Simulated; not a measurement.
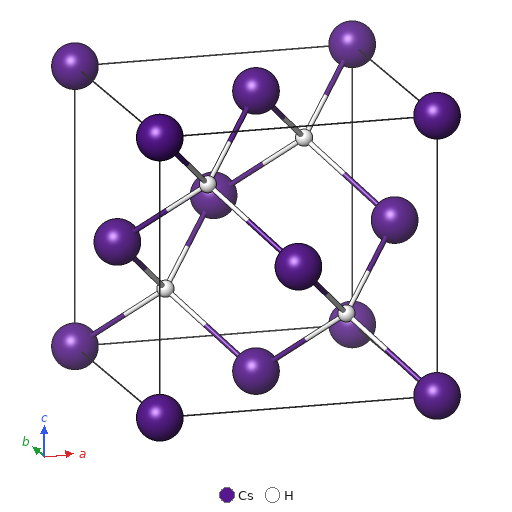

System: CsH, space group F-43m (No. 216) (cell built by us, not taken from a database). The picture shows the conventional cell.

The given structure:
```
CELL_PARAMETERS angstrom
0.00000 3.35220 3.35220
3.35220 0.00000 3.35220
3.35220 3.35220 0.00000
ATOMIC_POSITIONS crystal
Cs 0.00000 0.00000 0.00000
H 0.25000 0.25000 0.25000
```

Computed with an electronic-structure code: optical phonons of an insulator on the approach to the zone centre along x, y and z with the field of polar modes, imaginary frequencies are negative; plane waves with PAW datasets. Level: LDA, no spin polarisation.

wave cutoff 420 eV; k mesh 8×8×8; occupations fixed; pressure −0.1 GPa.

What does the calculation give for the polar optical modes, transverse and longitudinal, approaching the zone centre along x?

The transverse (TO, twofold) lines lie at 535.9 and the longitudinal (LO) ones at 714.7 cm⁻¹, the same along x, y and z by the cubic symmetry.

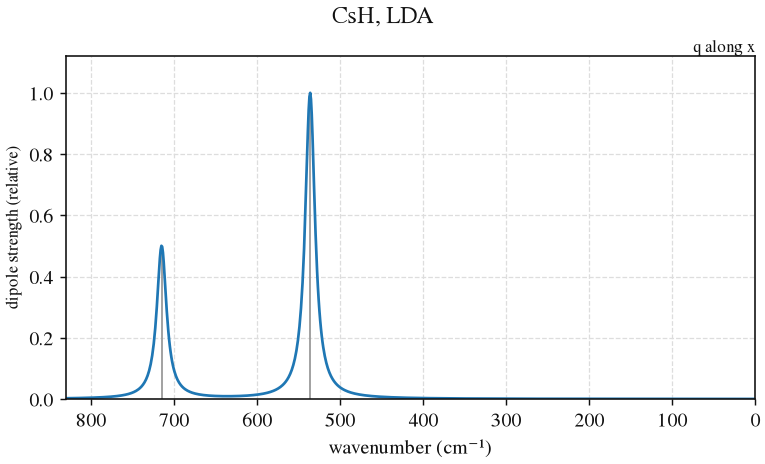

Lines are broadened by Lorentzians of 14 cm⁻¹ full width; the spectrum is scaled to its strongest line.

Cost: the LDA phonon run behind this needed 32 s of wall time on one thread of Arm Neoverse V2, with a peak memory of 0.51 GiB. Launch command: `dft run input.yaml --threads 1 --pin off --max-ram 1228MiB --backend cpu --events-out ev --progress --plain --runs-dir out`. The host was shared, so the time is rough. The program was a development build.
